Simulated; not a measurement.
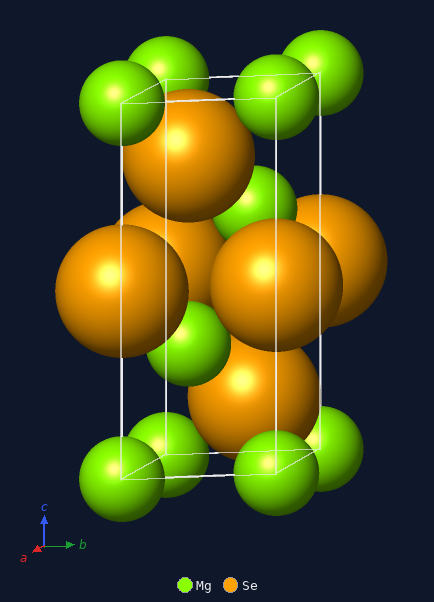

Structure drawing (space-filling), viewed slightly off an axis. The conventional unit cell is outlined; an atom on or near a face, edge or corner is repeated at each equivalent position.

MgSe, space group R-3m (No. 166), a = 3.928 Å, b = 3.928 Å, c = 9.408 Å, α = 90.00°, β = 90.00°, γ = 120.00°. The cell started as a structure type filled with these elements by a generator (whether the compound takes this form wasn't checked). The cell was then strained or its atoms displaced on purpose. A calculation with the program used it as input.

This one geometry was computed with an electronic-structure code (DFT, plane waves, PAW) at three levels of theory: r2SCAN, HSE06 and PBE. It was relaxed with r2SCAN and then strained.

### How does the band gap change with the level of theory?

PBE: a gap of 1.63 eV, indirect; r2SCAN: a gap of 2.29 eV, indirect; HSE06: a gap of 2.47 eV, indirect.

### Collect the results in a table.

| level | cutoff (eV) | k-mesh of the run's cell | gap (eV) | pressure (GPa) |
| --- | --- | --- | --- | --- |
| r2SCAN | 500 | 8×8×8 | 2.29 | -1.4 |
| HSE06 | 420 | 6×6×6 | 2.47 | -1.6 |
| PBE | 420 | 8×8×8 | 1.63 | -0.2 |

Gaps are taken on the k-mesh, the band path or extra points of each run.

Wall times with 2 atoms in the input: PBE single point, 1.8 s; r2SCAN single point, 3.5 s; HSE06 single point, 56 s. They ran on 2 threads of Arm Neoverse V1. The times give a sense of scale, and aren't a controlled comparison. The hosts were shared, and the program was a development build.
